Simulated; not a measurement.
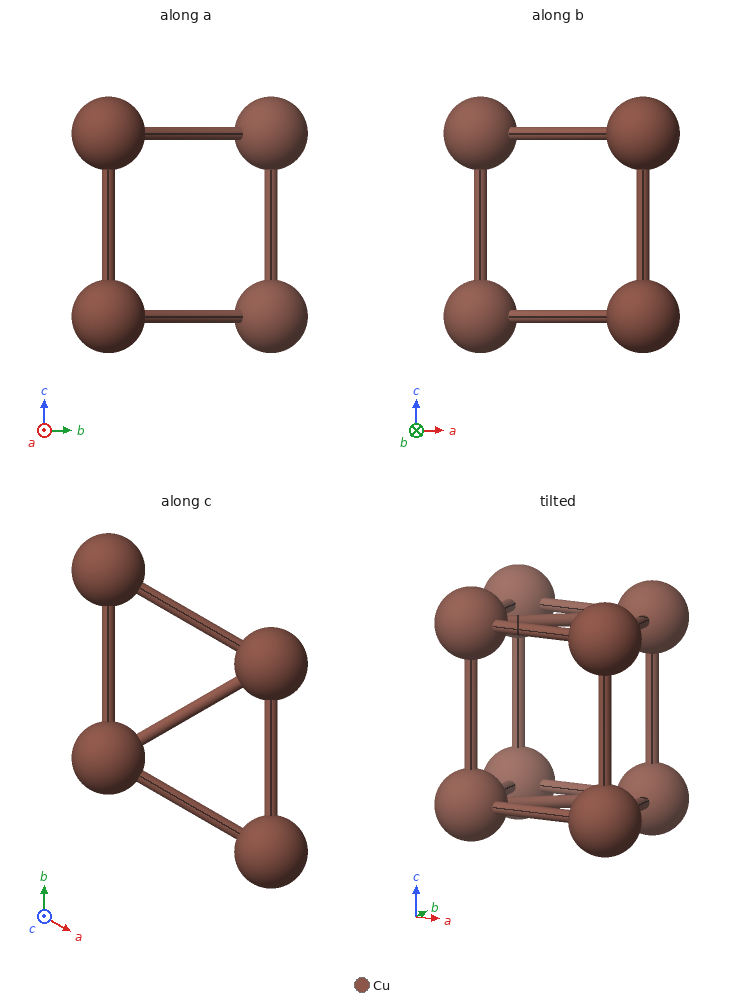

Drawn in the ball-and-stick manner and seen along the a axis, along the b axis, along the c axis and slightly off an axis. Lines trace the edges of the conventional unit cell.

Lattice parameters: a = 2.442 Å, b = 2.442 Å, c = 2.378 Å, α = 90.00°, β = 90.00°, γ = 120.00°.

Question: Transcribe the picture into a table of Wyckoff sites.

Answer: Space group P6/mmm (No. 191).
```csv
atom,site,x,y,z
Cu,1a,0.0000,0.0000,0.0000
```

Its origin is a textbook structure type filled with this element (whether it is the usual form wasn't checked). The final geometry of a relaxation with DFT PBEsol, scalar-relativistic, plane waves, PAW is shown.

Time and hardware: the PBEsol cell relaxation behind this took 19 s on one thread (processor not recorded). The program was a development build.
